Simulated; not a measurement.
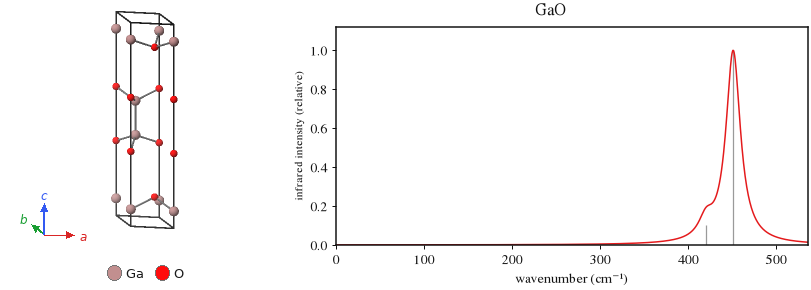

Infrared spectrum of the zone-centre phonons for GaO, space group P-6m2 (No. 187) (cell built by us, not taken from a database). Lines are broadened by Lorentzians of 20 cm⁻¹ full width; the spectrum is scaled to its strongest line. These are zero-field (TO) frequencies; inactive modes don't show. The conventional cell is drawn beside the plot.

The strongest infrared line is at 451.3 cm⁻¹, followed by 420.4 (10 % of it).

Method: infrared-active and silent optical phonons at the zone centre of an insulator with atoms at rest in the given cell, intensity summed over the level, zero macroscopic field, imaginary frequencies are negative; PAW. Level: PBE, no spin polarisation.

- wave cutoff: 420 eV
- k mesh: 12×12×2
- occupations: fixed
- volume relative to the relaxed cell: 1.02

Starting cell:
```
Ga O
1.0
     3.10120    0.00000    0.00000
    -1.55060    2.68572    0.00000
     0.00000    0.00000   14.95244
Ga O
4 4
Direct
  0.33333 0.66667 0.41622
  0.33333 0.66667 0.58378
  0.00000 0.00000 0.08378
  0.00000 0.00000 0.91622
  0.66667 0.33333 0.13270
  0.66667 0.33333 0.86730
  0.00000 0.00000 0.36728
  0.00000 0.00000 0.63272
```

Keep in mind: response not fully shown to be converged on the k mesh; weakly bound, no dispersion correction.

Cost: the PBE phonon run behind this needed 4.1 min (wall time) on 2 threads of Intel Xeon 6975P-C (Granite Rapids), with a peak memory of 2.2 GiB. The command was `dft run input.yaml --threads 2 --pin off --max-ram 6144MiB --backend cpu --events-out ev --progress --plain --runs-dir out`. The host was shared with other jobs. The program was a development build.
